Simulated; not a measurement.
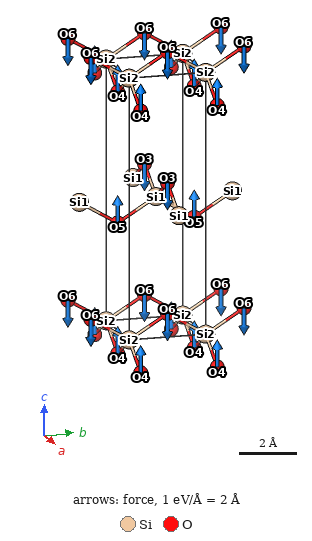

Starting geometry of a crystal of SiO₂ (built on the tetragonal host type) with the computed forces as blue arrows. A ball-and-stick model of the cell of the calculation, seen slightly off an axis.

These are results of an electronic-structure code, DFT, r2SCAN, plane waves, PAW, not measurements.

Input
```yaml
crystal:
  lattice:
    - [2.8366747093, 0.0, 0.0]
    - [0.0, 2.8366747093, 0.0]
    - [0.0, 0.0, 9.5909174926]
  atoms:
    - { symbol: Si, position: [0.5, 0.5, 0.5] }
    - { symbol: Si, position: [0.0, 0.0, 0.0] }
    - { symbol: O, position: [0.0, 0.5, 0.5893496716] }
    - { symbol: O, position: [0.5, 0.0, 0.9106503284] }
    - { symbol: O, position: [0.5, 0.0, 0.4106503284] }
    - { symbol: O, position: [0.0, 0.5, 0.0893496716] }
kpoints:
  mp_grid: { grid: [8, 8, 4] }
hamiltonian:
  xc: r2scan
scf:
  occupations: { method: fermi_dirac, width: 0.02 }
relax:
  f_tol: 0.005
  cell: {}
output:
  write_density: true
  write_potential: true
  elf: true
  volumetric_format: npy
```

Command:
```bash
dft run input.yaml --threads 2 --pin off --max-ram 20275MiB --backend cpu --events-out ev --progress --plain --runs-dir out
```

Q: What follows when this structure is relaxed?

A: It isn't relaxed: the largest force vector, on O atoms, is 0.51 eV/Å. Measured relative to the changing cell, the final displacements run against the starting forces (cosine between the two patterns −1.00). The largest moves relative to the cell, 0.10 Å, are those of O3, O4, O5 and O6. O5 goes along −c. Si stays in place. The drawn cell changes as follows: a = b 2.837 → 2.825 Å (−0.4 %), c 9.591 → 8.189 Å (−14.6 %); the volume changes by −15.3 %. Near-neighbour distances that change, for instance: Si1–O3 1.657 → 1.641 Å. The space group stays P4_2/nmc (No. 137). Over 6 accepted moves (8 points after the start) the energy falls by 99.5 meV per cell of the calculation. Largest force component: 0.51 eV/Å at the start, under 0.0001 eV/Å at the end. The pressure goes from −5.38 to 0.00 GPa. At 2 points the geometry stayed and the basis and grid were re-selected for the new cell (energy shift of 7.0 meV per cell of the calculation at most each time). The run took 27 s on 2 threads of AMD EPYC 7R13 Processor (Zen 3), on a shared host, peak memory 0.8 GiB.
